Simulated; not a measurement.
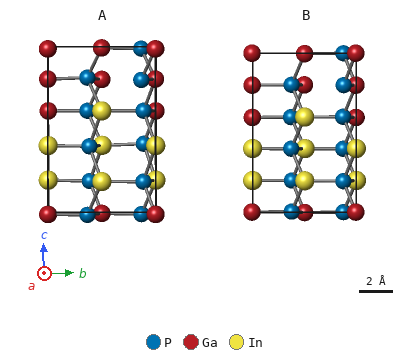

Two geometries of crystalline InGaP2 (a generated structure, set up in P1) (coarse preliminary run), drawn at one scale. One is the start of a relaxation, the other its converged end. Style: ball-and-stick. Shown: the cell of the calculation, along the a axis.

The calculation used DFT PBE, scalar-relativistic, plane waves, PAW. Settings: plane-wave cutoff 420 eV; k-point mesh 2 × 2 × 2; occupations gaussian; smearing width 0.1 eV; mesh shifted by (0.5, 0.5, 0.5); no spin polarisation; cell and atoms relaxed; force threshold 0.04 eV/Å; at most 50 steps.

Question: Which one is relaxed?

Answer: Structure A is the relaxed one. Case: elements placed on the zinc blende lattice with like neighbours. A P atom moves most relative to the cell: 0.24 Å along [0 −1 −2]. Largest moves by element: P 0.24 Å, Ga 0.16 Å, In 0.14 Å. The drawn cell changes as follows: a 6.760 → 6.999 Å (+3.5 %), b 6.760 → 6.998 Å (+3.5 %), c 10.326 → 10.749 Å (+4.1 %), α 83.7° → 83.9°, β 70.9° → 71.0°, γ 70.5° → 71.1°; the volume changes by +12.1 %. Among the contacts that change: In–P 2.332 → 2.562 Å, In–P 2.356 → 2.568 Å, In–P 2.395 → 2.585 Å, In–P 2.366 → 2.547 Å. Bond angles that change, for instance: Ga–P–In 109.3° → 117.5°, P–In–P 107.2° → 114.8°, In–P–In 109.5° → 117.0°. The space group stays P1 (No. 1). Over 3 accepted moves (4 points after the start) the energy falls by 147 meV per atom. The largest force component goes from 2.2 to 0.019 eV/Å. The pressure goes from 11.50 to 0.05 GPa. The SCF was repeated once at an unchanged geometry on a basis and grid sized afresh for the cell, which shifted the energy by 0.8 meV per atom at most. The run took 56 s on 4 threads of Arm Neoverse V1, with other jobs on the host, peak memory 1.2 GiB.
